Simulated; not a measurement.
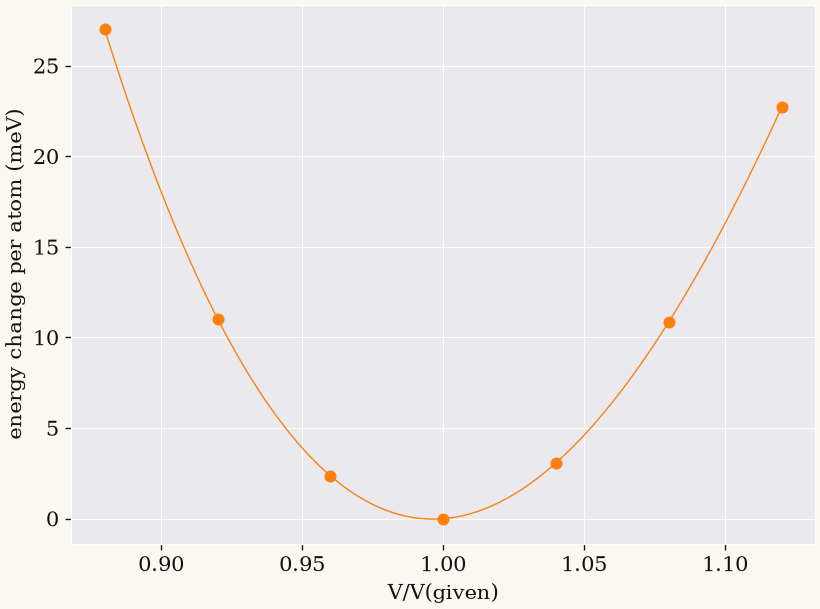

The picture above shows the energy change per atom against V/V(given) for Ba, space group Im-3m (No. 229).

Starting cell:
```
CELL_PARAMETERS angstrom
-2.53679 2.53679 2.53679
2.53679 -2.53679 2.53679
2.53679 2.53679 -2.53679
ATOMIC_POSITIONS crystal
Ba 0.00000 0.00000 0.00000
```

Computed with an electronic-structure code: plane-wave DFT, scalar-relativistic PAW made under PBE with cores redone for the functional, no dispersion; the given relaxed cell is scaled uniformly, energy at zero smearing counts from the unscaled cell, pressure at the given Fermi-Dirac smearing is positive in compression. Level: r2SCAN, no spin polarisation.

```json
{"setting": "wave cutoff", "value": "500 eV"}
{"setting": "smearing width", "value": "0.1 eV"}
{"setting": "k mesh", "value": "14×14×14"}
```

V(given) is 65.30 Å³/atom.

What equilibrium volume and bulk modulus follow from the curve?

Answer. A third-order Birch–Murnaghan fit gives V0 = 65.07 Å³/atom, B0 = 8.42 GPa.

Time and hardware: 7 timed runs behind this (r2SCAN equation of state) took 8.8 to 16 s of wall time each (median 12 s), on one thread (processor not recorded). The program was a development build.
